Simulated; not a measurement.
Given this structure, the input geometry of an electronic-structure calculation (not necessarily at equilibrium); the starting structure was generated, so it need not be a known form of this composition, written in its standard cell:

Space group Fm-3m (No. 225). a = 4.712 Å, b = 4.712 Å, c = 4.712 Å, α = 90.00°, β = 90.00°, γ = 90.00°
```csv
atom,site,symmetry,x,y,z
In,4a,m-3m,0.0000,0.0000,0.0000
```

**What does the kinematic electron diffraction pattern along [211] look like at 100 kV (B = 0.5 Å²)?**

The spots form a rectangular net whose two shortest vectors correspond to d = 2.72 Å and 1.67 Å, 90.0° apart. They are -1 1 1 and 0 -2 2. The pattern has symmetry 2mm. The lattice centring (F) removes all reflections that break h + k = 2n, h + l = 2n.

Strongest reflections with d > 0.80 Å, one of each family (|F|² from tabulated Gaussian fits of the electron scattering factors, times a small damping for the curvature of the Ewald sphere):

| hkl | d (Å) | I (strongest = 100) |
| --- | --- | --- |
| 1 -1 -1 | 2.721 | 100 |
| 0 2 -2 | 1.666 | 42 |
| 1 1 -3 | 1.421 | 29 |
| 2 -2 -2 | 1.360 | 27 |
| 2 0 -4 | 1.054 | 13 |
| 3 -3 -3 | 0.907 | 8 |

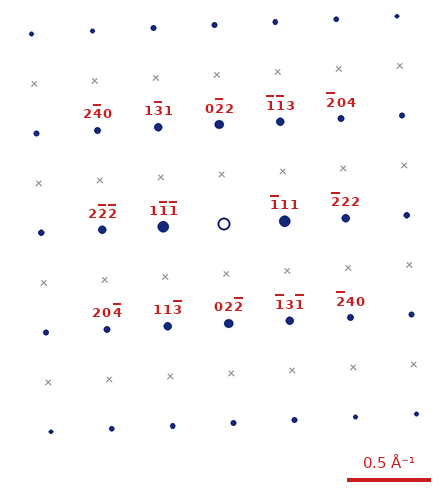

Calculated pattern, seen from the source side with [211] pointing towards the source; crosses mark the places of extinct reflections.

Run time: the PBE single point behind this took 2 s on 2 threads (processor not recorded). The program was a development build.
